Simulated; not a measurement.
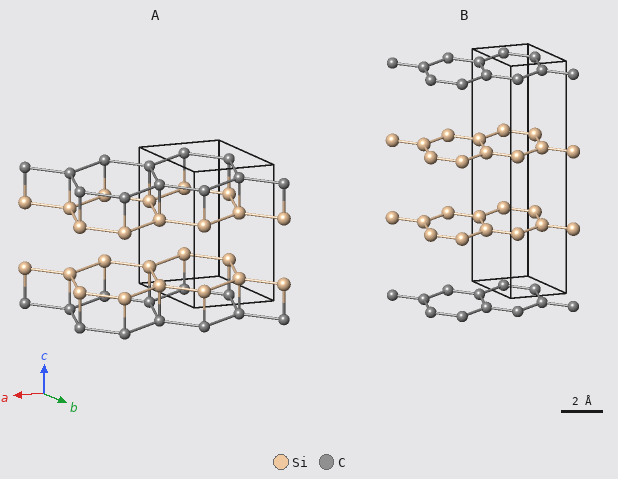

Two geometries of crystalline Si₂C (a generated structure, set up in P6/mmm) (coarse preliminary run), drawn at one scale. One is the start of a relaxation, the other its converged end. Style: ball-and-stick. Shown: the cell of the calculation, repeated 3 × 2 × 1 with one cell outlined, from a free direction.

The calculation used DFT PBE, scalar-relativistic, plane waves, PAW. (plane-wave cutoff 420 eV; k-point mesh 6 × 6 × 2; occupations gaussian; smearing width 0.1 eV; no spin polarisation; cell and atoms relaxed; force threshold 0.04 eV/Å; at most 70 steps)

Question: Which geometry has the lower energy?

Answer: Structure A is the relaxed one. After 25 accepted moves (27 points after the start) the energy has fallen by 5967 meV per atom. Largest force component: 0.021 eV/Å at the start, 0.016 eV/Å at the end. The pressure goes from 164.58 to −0.02 GPa. The SCF was repeated twice at an unchanged geometry on a basis and grid sized afresh for the cell, which shifted the energy by 128 meV per atom at most. The largest moves relative to the cell, 0.55 Å, are those of Si atoms. C stays in place. The volume changes by +20.0 %, with a = b 2.816 → 4.030 Å (+43.1 %), c 12.586 → 7.373 Å (−41.4 %). Some distances before and after: C–Si 4.195 → 1.906 Å, Si–Si 2.816 → 4.030 Å, C–C 1.626 → 2.327 Å, Si–Si 1.626 → 2.327 Å. New near contacts form: C–Si (4.20 → 1.91 Å). The space group stays P6/mmm (No. 191). The run took 57 s on 1 thread of Arm Neoverse V1, with other jobs on the host, peak memory 0.34 GiB.

Limits of the set-up: the k-point mesh may be coarse for a cell with partly filled bands.
